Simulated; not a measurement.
## Phonon calculation, with input and output: BaCeO3

The run: phonon calculation of BaCeO3 (Pm-3m, 5 atoms in the cell). Method and program: DFT PBEsol, scalar-relativistic, plane waves, PAW, no spin polarisation.

The structure was built on a prototype by a generator; it need not be a known phase. It belongs to a series of runs on one base structure; here: dielectric tensors at the zone centre, without U. Figures and captions count atoms from 1; the log counts them from 0 in places.

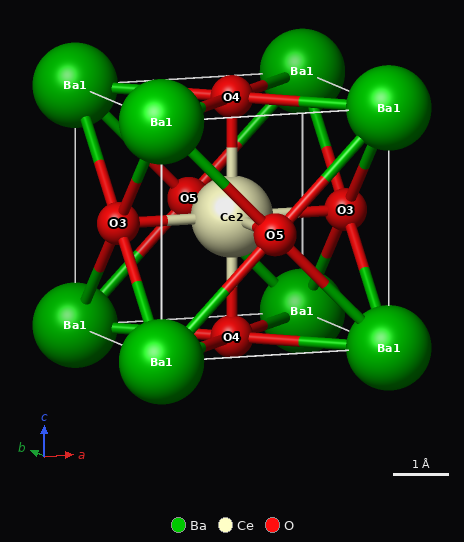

The structure (ball-and-stick view of the cell of the calculation, seen slightly off an axis; atoms are numbered from 1 in the order of the input).

**Key numbers**

```csv
quantity,value
outcome,converged
space group (tolerance 0.01 Å),Pm-3m (221)
electrons treated,40
free energy,−14038.0967 eV
Fermi energy,9.050 eV
gap on the k-point mesh,2.33 eV
"ε∞ (xx, yy, zz)","5.36, 5.36, 5.36"
hardware,"8 threads of Intel Xeon (Granite Rapids), 64 GiB of memory available, shared host"
wall time,7.9 s (CPU time 47 s)
peak memory,0.83 GiB
```

**Input**
```yaml
crystal:
  lattice:
    - [4.4325068022, 0.0, 0.0]
    - [0.0, 4.4325068022, 0.0]
    - [0.0, 0.0, 4.4325068022]
  atoms:
    - { symbol: Ba, position: [0.0, 0.0, 0.0] }
    - { symbol: Ce, position: [0.5, 0.5, 0.5] }
    - { symbol: O, position: [0.0, 0.5, 0.5] }
    - { symbol: O, position: [0.5, 0.5, 0.0] }
    - { symbol: O, position: [0.5, 0.0, 0.5] }
basis:
  ecutwfc: 420
kpoints:
  mp_grid: { grid: [4, 4, 4] }
hamiltonian:
  xc: pbesol
scf:
  occupations: { method: fixed }
output: {}
phonons:
  method: dfpt
  dielectric: true
  rigid_motions: translations
```

Launched with:
```bash
dft run input.yaml --threads 8 --pin off --max-ram 14336MiB --backend cpu --events-out ev --progress --plain --runs-dir out
```

**Output**
```
Engine: dft, x86_64-unknown-linux-gnu
Pseudopotentials: kind: paw
Pseudopotential: Ba, paw, valence charge 10, recommended cutoff 420 eV (normal), Ba.paw
Pseudopotential: Ce, paw, valence charge 12, recommended cutoff 420 eV (normal), Ce.paw
Pseudopotential: O, paw, valence charge 6, recommended cutoff 420 eV (normal), O.paw
Functional definition: PBEsol
  exchange = pbesol_x
  correlation = pbesol_c
Crystal: 5 atoms, lattice volume = 87.086 Å³
Basis set: ecut = 420 eV, 1743 PW (Γ), exchange–correlation on 60×60×60 points (8 copies of the dense FFT grid, shifted against one another)
Bands: 25, of which v1, the nominal top of the filled ones, is band 20 counted from 1 (19 counted from 0)
Symmetry: 48 space group operations
k-points: 30 of 64 (irreducible under 2 space group operations, time reversal used)
Non-local potential: Ba, projectors of the file, l = 0: 3, l = 1: 2, l = 2: 2, l = 3: 2
Non-local potential: Ce, projectors of the file, l = 0: 3, l = 1: 2, l = 2: 2, l = 3: 3
Non-local potential: O, projectors of the file, l = 0: 2, l = 1: 2, l = 2: 1
PAW form: soft (Blöchl's): semilocal exchange-correlation on the pseudo side does not see the compensation charge
PAW frozen core: Ba, regenerated for the run's functional, and the local potential with it (the file was generated under x = pbe(κ = 0.804, μ = 0.2195149727645171), c = pbe(β = 0.06672455060314922))
PAW frozen core: Ce, regenerated for the run's functional, and the local potential with it (the file was generated under x = pbe(κ = 0.804, μ = 0.2195149727645171), c = pbe(β = 0.06672455060314922))
PAW frozen core: O, regenerated for the run's functional, and the local potential with it (the file was generated under x = pbe(κ = 0.804, μ = 0.2195149727645171), c = pbe(β = 0.06672455060314922))
PAW one-centre angular grid: Ba, 194 points (default); XC on 64 Gauss nodes
PAW one-centre angular grid: Ce, 590 points (default); XC on 64 Gauss nodes
PAW one-centre angular grid: O, 110 points (default); XC on 64 Gauss nodes
Initial density: superposition of atomic densities (neutral atoms: chi_scale 0, normalization atom), corrected by the library's trained network
Initial wavefunctions: pseudopotential atomic-orbital guess
Functional: x = pbesol(κ = 0.804, μ = 0.12345679012345678), c = pbesol(β = 0.046)
SCF iter   1: F=—  HF=-14038.137071 eV  |F-HF|=—  |Δ(HF+E_count)|=         —  Δρ=1.59e-2  dr2=2.03e-1  ethr=1.77e-3  ⟨swp⟩=4.6  Hψ=3151  notcnv=0  defer=44
preconditioner: auto → Resta (q_TF=auto, 2.396 Å⁻¹)  ε∞=6.2  [insulator: Δε(μ)=2.221 eV  Ē_g=10.425 eV  n_scr=18 (ndim 8)  ℏωp=23.9 eV  f_vac=0.003  ε∞_Penn≈6.2]
SCF iter   2: F=—  HF=-14038.117855 eV  |F-HF|=—  |Δ(HF+E_count)|=   1.92e-2  Δρ=1.23e-2  dr2=1.38e-1  ethr=5.08e-4  ⟨swp⟩=2.6  Hψ=1596  notcnv=0  defer=32
SCF iter   3: F=—  HF=-14038.097428 eV  |F-HF|=—  |Δ(HF+E_count)|=   2.04e-2  Δρ=1.91e-3  dr2=3.42e-3  ethr=3.44e-4  ⟨swp⟩=3.0  Hψ=1212  notcnv=0  defer=50
SCF iter   4: F=—  HF=-14038.096722 eV  |F-HF|=—  |Δ(HF+E_count)|=   7.06e-4  Δρ=8.17e-4  dr2=4.17e-4  ethr=8.55e-6  ⟨swp⟩=2.7  Hψ=1307  notcnv=0  defer=78
SCF iter   5: F=—  HF=-14038.096722 eV  |F-HF|=—  |Δ(HF+E_count)|=   2.54e-7  Δρ=1.69e-4  dr2=2.92e-5  ethr=1.04e-6  ⟨swp⟩=2.2  Hψ=1259  notcnv=0  defer=78
SCF iter   6: F=—  HF=-14038.096724 eV  |F-HF|=—  |Δ(HF+E_count)|=   1.77e-6  Δρ=3.67e-5  dr2=1.25e-6  ethr=7.30e-8  ⟨swp⟩=2.1  Hψ=1236  notcnv=0  defer=62
SCF iter   7: F=—  HF=-14038.096720 eV  |F-HF|=—  |Δ(HF+E_count)|=   3.54e-6  Δρ=6.87e-6  dr2=7.76e-8  ethr=3.14e-9  ⟨swp⟩=2.4  Hψ=1258  notcnv=0  defer=29
SCF iter   8: F=—  HF=-14038.096720 eV  |F-HF|=—  |Δ(HF+E_count)|=   6.22e-9  Δρ=1.61e-6  dr2=2.74e-9  ethr=1.94e-10  ⟨swp⟩=2.2  Hψ=1218  notcnv=0  defer=29
SCF iter   9: F=—  HF=-14038.096720 eV  |F-HF|=—  |Δ(HF+E_count)|=  5.31e-10  Δρ=5.17e-7  dr2=2.59e-10  ethr=6.84e-12  ⟨swp⟩=2.2  Hψ=1288  notcnv=0  defer=29
SCF iter  10: F=-14038.096720 eV  HF=-14038.096720 eV  |F-HF|=0.00e0  |Δ(HF+E_count)|=  1.46e-11  Δρ=5.50e-8  dr2=2.87e-12  ethr=1.00e-12  ⟨swp⟩=12.2  Hψ=5103  notcnv=0
SCF 1 converged in 10 iterations: F = -14038.096720 eV  dr2 = 2.87e-12
  greatest PAW one-centre occupation: 0.989 electrons in one spin orbital (limit 2), on the Ce atom at site 1 (counted from 0), in its partial waves of l = 0
DFPT response loops at Γ: preconditioner auto → none (the input reference at scf.mixing.eps_inf says where Resta's filter doesn't serve); β = 0.50; Broyden in place of MSR1
── the response to a field inside a basis, on 6×6×6 k-points: an SCF that follows is theirs, and a resumed run solves both again ──
Bands: 21, of which v1, the nominal top of the filled ones, is band 20 counted from 1 (19 counted from 0)
k-points: 10 of 216
Initial density: handed on by an earlier stage of this run
Initial wavefunctions: pseudopotential atomic-orbital guess (no wavefunctions were taken with the density)
Eigensolver: Dense (10 Hₖ)
SCF iter   1: F=—  HF=-14038.086393 eV  |F-HF|=—  |Δ(HF+E_count)|=         —  Δρ=5.16e-4  dr2=8.23e-5  ethr=1.00e-1
preconditioner: auto → Resta (q_TF=auto, 2.396 Å⁻¹)  ε∞=6.5  [insulator: Δε(μ)=2.488 eV  Ē_g=10.207 eV  n_scr=18 (ndim 8)  ℏωp=23.9 eV  f_vac=0.003  ε∞_Penn≈6.5]
SCF iter   2: F=—  HF=-14038.086398 eV  |F-HF|=—  |Δ(HF+E_count)|=   4.48e-6  Δρ=3.29e-4  dr2=9.56e-5  ethr=2.06e-7
SCF iter   3: F=—  HF=-14038.086387 eV  |F-HF|=—  |Δ(HF+E_count)|=   1.10e-5  Δρ=1.66e-4  dr2=5.84e-6  ethr=2.06e-7
SCF iter   4: F=—  HF=-14038.086388 eV  |F-HF|=—  |Δ(HF+E_count)|=   1.06e-6  Δρ=4.12e-5  dr2=3.48e-7  ethr=1.46e-8
SCF iter   5: F=-14038.086388 eV  HF=-14038.086388 eV  |F-HF|=5.86e-9  |Δ(HF+E_count)|=   5.37e-8  Δρ=5.77e-6  dr2=2.52e-8  ethr=8.70e-10
SCF 1 converged in 5 iterations: F = -14038.086388 eV  dr2 = 2.52e-8
DFPT response loops at Γ: mixed as the last ones told, above
SCF converged after 10 iterations
Free energy (F): -14038.096720 eV
Harris-Foulkes:  -14038.096720 eV  (|F-HF|=0.00e0)
Internal energy: -14038.096720 eV  (E = F + TS)
E sigma→0 (E₀):  -14038.096720 eV
Fermi energy:    9.050384 eV
--- Per-component energies (eV) ---
  E_band       = -36.728269
  E_kinetic    = 1079.967418
  E_local      = -1756.893308  (includes V_loc(G=0)·N_el)
  E_nonlocal   = 141.986448
  E_hartree    = 637.651033
  E_xc         = -616.275250
  E_vxc        = -674.758668  (∫ρ·V_xc dr)
  E_paw        = -10977.811630  (= ΣΔE_a)
  E_vpaw       = -102.339377  (= ΣTr[D̂ρ^β])
  E_aug_tail   = 0.007142  (compensation charges beyond the density's cutoff)
  E_ewald      = -2547.212166
  E_core_change = 0.483592  (= ΣΔE_core)
  E_smearing   = -0.000000  (= −TS)
  E_closure    = 0.000000  (closes the sum)
  Σ components = -14038.096720   (vs F -14038.096720, Δ=0.00e0)
--- Band table (eV; the first three rows and the last of 30) ---
  k-point 0: bands = ["-23.0538", "-17.1898", "-7.0200", "-7.0200", "-6.6777", "-6.3362", "-6.3362", "-6.3362", "-2.2357", "-2.2357", "-2.2357", "7.5813", "7.5813", "7.5813", "7.6886", "7.6886", "7.6886", "9.0504", "9.0504", "9.0504", "11.4540", "11.9513", "11.9513", "11.9513", "12.8066"]
  k-point 1: bands = ["-23.0391", "-17.1835", "-8.3947", "-7.0132", "-6.8626", "-6.3113", "-6.3113", "-4.2346", "-2.2422", "-2.2422", "-2.1971", "7.2067", "7.3179", "7.3674", "7.3674", "7.5186", "7.5186", "7.8702", "8.9690", "8.9690", "11.4159", "11.7599", "11.7599", "11.9294", "12.2198"]
  k-point 2: bands = ["-23.0243", "-17.1773", "-9.0118", "-7.0064", "-6.9394", "-6.2861", "-6.2861", "-2.7936", "-2.2494", "-2.2494", "-2.1964", "6.1365", "7.0890", "7.1796", "7.2319", "7.2319", "7.2959", "7.2959", "8.9079", "8.9079", "11.3837", "11.6734", "11.6734", "11.9194", "11.9768"]
  k-point 29: bands = ["-22.9679", "-17.1395", "-9.0020", "-9.0020", "-9.0020", "-2.7506", "-2.7506", "-2.7506", "-2.5584", "-2.5584", "-2.5584", "5.7158", "5.7158", "6.3599", "6.3599", "6.3599", "7.1001", "8.6136", "8.6136", "8.6136", "11.3825", "11.5012", "11.5012", "11.5012", "11.5637"]
--- Phonons (Γ-DFPT): 4 representative perturbations + reference, on 30 of 64 k-points (Σ response iterations 21) ---
  k mesh reduced under 2 symmetry operations, with k and −k counted as one. Each operation leaves every solved perturbation unchanged. A smaller set is not considered because the run solves the response to a homogeneous field
  ASR residual: 3.855e-5 → 0.000e0 eV/Å²; symmetrization residual: 2.434e-6 eV/Å²
  ASR residual per site (eV/Å²): 5.77e-6 3.85e-5 3.16e-5 3.16e-5 3.16e-5
  Γ frequencies (cm⁻¹): -78.12 -78.12 -78.12 0.00 0.00 0.00 77.66 77.66 77.66 170.87 170.87 170.87 435.97 435.97 435.97
  ε∞ (high-frequency dielectric tensor):
        5.363966    -0.000000     0.000000
       -0.000000     5.363966     0.000000
        0.000000     0.000000     5.363966
  softest optical mode at Γ: -78.12 cm⁻¹; the repairs (sum rule, projections) moved no ω² at Γ by more than (1.08 cm⁻¹)²
  Born effective charges Z* (e; rows j = field, columns β = displacement):
    site 0:
         2.73501   -0.00000    0.00000
        -0.00000    2.73501    0.00000
         0.00000    0.00000    2.73501
    site 1:
         5.57602    0.00000    0.00000
        -0.00000    5.57602    0.00000
         0.00000    0.00000    5.57602
    site 2:
        -5.07136    0.00000    0.00000
         0.00000   -1.61984    0.00000
         0.00000    0.00000   -1.61984
    site 3:
        -1.61984    0.00000    0.00000
         0.00000   -1.61984    0.00000
         0.00000    0.00000   -5.07136
    site 4:
        -1.61984   -0.00000   -0.00000
        -0.00000   -5.07136    0.00000
        -0.00000    0.00000   -1.61984
  Z* charge neutrality: 5.094e-5 e pre-enforcement
  solved inside a basis spanned on kpoints, on 6×6×6 k-points, its susceptibility summed on 8×8×8: ε∞ is read to err by 1.5e-2, Z* by 1.8e-2 e (field_mesh: kpoints solves on kpoints); Z* is corrected for what the basis lacks
  optical modes at Γ without the LO–TO term, one row a degenerate level:
      ω (cm⁻¹)  modes    IR ((D/Å)²/amu)
        -78.12      3            26.6195
         77.66      3             0.0000
        170.87      3            21.2358
        435.97      3           105.2352
  optical modes at Γ + LO–TO along q̂ = [1.0000, 0.0000, 0.0000]:
      ω (cm⁻¹)  modes    IR ((D/Å)²/amu)
        -78.12      2            17.7464
         77.66      3             0.0000
         79.06      1             0.6604
        170.87      2            14.1572
        226.85      1             2.5535
        435.97      2            70.1568
        623.26      1            47.8163
  optical modes at Γ + LO–TO along q̂ = [0.0000, 1.0000, 0.0000]:
      ω (cm⁻¹)  modes    IR ((D/Å)²/amu)
        -78.12      2            17.7464
         77.66      3             0.0000
         79.06      1             0.6604
        170.87      2            14.1572
        226.85      1             2.5535
        435.97      2            70.1568
        623.26      1            47.8163
  optical modes at Γ + LO–TO along q̂ = [0.0000, 0.0000, 1.0000]:
      ω (cm⁻¹)  modes    IR ((D/Å)²/amu)
        -78.12      2            17.7464
         77.66      3             0.0000
         79.06      1             0.6604
        170.87      2            14.1572
        226.85      1             2.5535
        435.97      2            70.1568
        623.26      1            47.8163
```

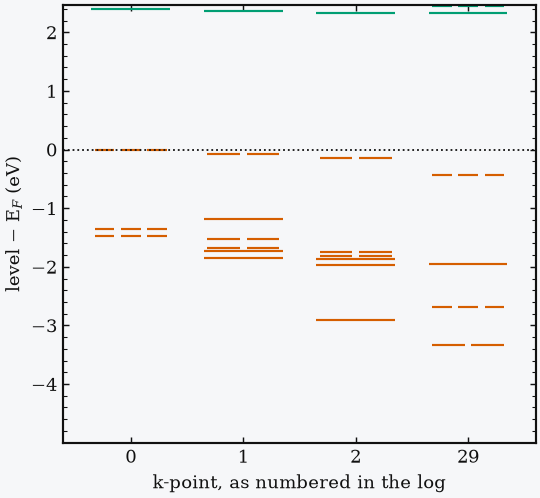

Kohn–Sham levels near the Fermi level (dotted) at the few k-points that the log prints; levels within 0.02 eV of each other stand side by side. Among these points the highest filled and lowest empty levels are 2.33 eV apart, which is the gap on the mesh.
